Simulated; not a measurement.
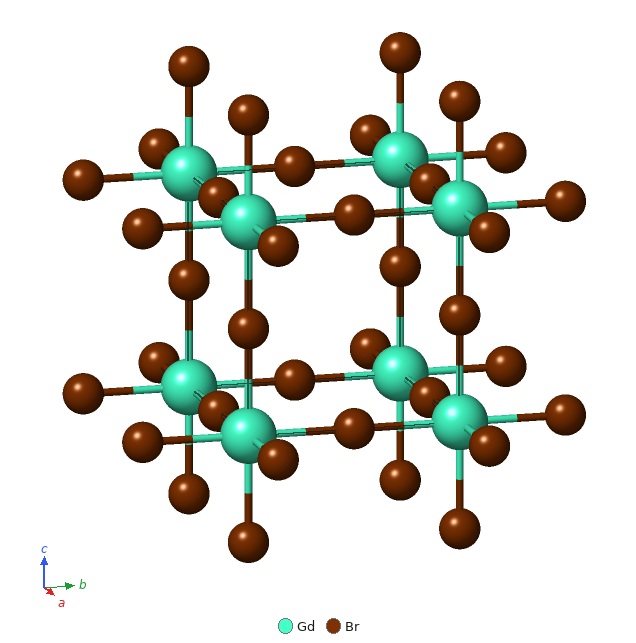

We look at a ball-and-stick model of the crystal slightly off an axis. The wireframe shows the conventional unit cell. Neighbours across the faces are drawn wherever a bond reaches them.

GdBr$_{3}$, ReO₃ type, space group Pm-3m (No. 221), a = 5.653 Å, b = 5.653 Å, c = 5.653 Å, α = 90.00°, β = 90.00°, γ = 90.00°. The starting point was a structure type filled with these elements by a generator (whether the compound takes this form wasn't checked). Earlier steps of the study, as a rule a relaxation of our own, may have changed the cell and positions, so they can lie some per cent off the listed ones. An electronic-structure calculation with the program was run on it.

This one geometry was computed with an electronic-structure code (DFT, plane waves, PAW) at five levels of theory: PBE, LDA, PBE with spin-orbit coupling, PBEsol and r2SCAN.

Which level gives the highest pressure at this volume, and what does that say about its equilibrium volume?

Highest: PBE (0.0 GPa), PBE with spin-orbit coupling (0.0 GPa) and r2SCAN (-0.4 GPa), which points to the largest equilibrium volume. Lowest, with the smallest volume: LDA (-2.3 GPa). Levels within 0.5 GPa of each other can't be told apart.

How does the band gap change with the level of theory?

PBE with spin-orbit coupling: a gap of 1.37 eV on the k-mesh; LDA: a gap of 1.54 eV on the k-mesh; PBEsol: a gap of 1.67 eV on the k-mesh; PBE: a gap of 1.69 eV on the k-mesh; r2SCAN: a gap of 2.89 eV on the k-mesh.

Collect the results in a table.

| level | cutoff (eV) | k-mesh of the run's cell | gap (eV) | pressure (GPa) | absolute moment (μB/atom) |
| --- | --- | --- | --- | --- | --- |
| PBE | 420 | 6×6×6 | 1.69 | 0.0 | 1.75 |
| LDA | 420 | 6×6×6 | 1.54 | -2.3 | 1.75 |
| PBE with spin-orbit coupling | 420 | 6×6×6 | 1.37 | 0.0 | 1.74 |
| PBEsol | 420 | 6×6×6 | 1.67 | -1.3 | 1.75 |
| r2SCAN | 500 | 6×6×6 | 2.89 | -0.4 | 1.77 |

Gaps are taken on the k-mesh or band path of each run.

Wall-clock times with 4 atoms in the input: PBEsol single point, 5.8 s; LDA single point, 7.7 s; PBE single point, 7.8 s; r2SCAN single point, 25 s; PBE single point with spin-orbit coupling, 3.2 min. They ran on 2 threads of Arm Neoverse V2. Launch command: `dft run input.yaml --threads 2 --pin off --max-ram 2662MiB --backend cpu --events-out ev --progress --plain --runs-dir out`. This isn't a like-for-like benchmark. The hosts were shared with other jobs. The program was a development build.
